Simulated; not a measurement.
Input of the run:

```
crystal:
  lattice:
    - [2.1171564487, 1.2223408456, 13.5737910127]
    - [-2.1171564487, 1.2223408456, 13.5737910127]
    - [0.0, -2.4446816911, 13.5737910127]
  atoms:
    - { symbol: Cd, position: [0.9977070805, -0.0022929195, -0.0022929195] }
    - { symbol: Cd, position: [0.2475927236, 0.2475927236, 0.2475927236] }
    - { symbol: Ge, position: [0.5012857709, 0.5012857709, 0.5012857709] }
    - { symbol: Ge, position: [0.7531009633, 0.7531009633, 0.7531009633] }
    - { symbol: As, position: [0.3115983042, 0.3115983042, 0.3115983042] }
    - { symbol: As, position: [0.5589803028, 0.5589803028, 0.5589803028] }
    - { symbol: As, position: [0.8138706492, 0.8138706492, 0.8138706492] }
    - { symbol: As, position: [0.0658642054, 0.0658642054, 0.0658642054] }
kpoints:
  mp_grid: { grid: [8, 8, 8] }
  band_path:
    path:
      - [[0.0, 0.0, 0.0], [-0.5, -0.5, -0.5], [-0.5, -0.172072853779, -0.827927146221]]
      - [[-0.172072853779, 0.172072853779, -0.5], [-3.769542351357e-16, -3.062752422143e-16, -0.5], [0.0, 0.0, 0.0], [-4.696415747948e-16, 0.3360364268895, -0.3360364268895]]
      - [[-0.3360364268895, -2.186565285306e-16, -0.6639635731105], [-0.5, -1.173413281458e-16, -0.5], [0.0, 0.0, 0.0]]
    npoints: 10
hamiltonian:
  xc: pbe
scf:
  occupations: { method: fermi_dirac, width: 0.02 }
  n_extra_bands: 6
output:
  forces: true
  stress: true
  eigenvalues: true
  write_density: true
  write_potential: true
  elf: true
  volumetric_format: npy
```

Command:
```bash
dft run input.yaml --threads 2 --pin off --max-ram 20275MiB --backend cpu --events-out ev --progress --plain --runs-dir out
```

Predict the main features of the band structure. The path is Γ–T–H2|H0–L–Γ–S0|S2–F–Γ.

A metal: bands cross the Fermi level along this path. The last band that the electron count would fill rises to 0.13 eV above the Fermi level at T, leaving holes there, and the next band dips to 0.26 eV below it at F, holding electrons: an overlap of 0.39 eV. At Γ the nearest levels lie 0.18 eV below and 0.10 eV above the Fermi level.

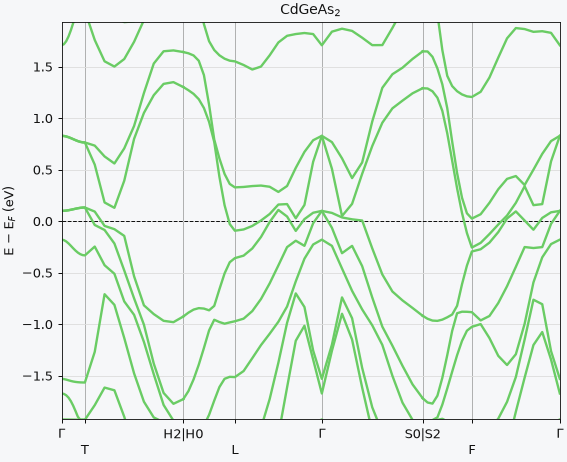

Band structure. Energies are counted from the Fermi level.

Time and hardware: the PBE band structure behind this (8 atoms in its input) took 58 s on 2 threads of AMD EPYC 7R13 (Zen 3), with a peak memory of 1.4 GiB. The host was shared with other jobs. The program was a development build.
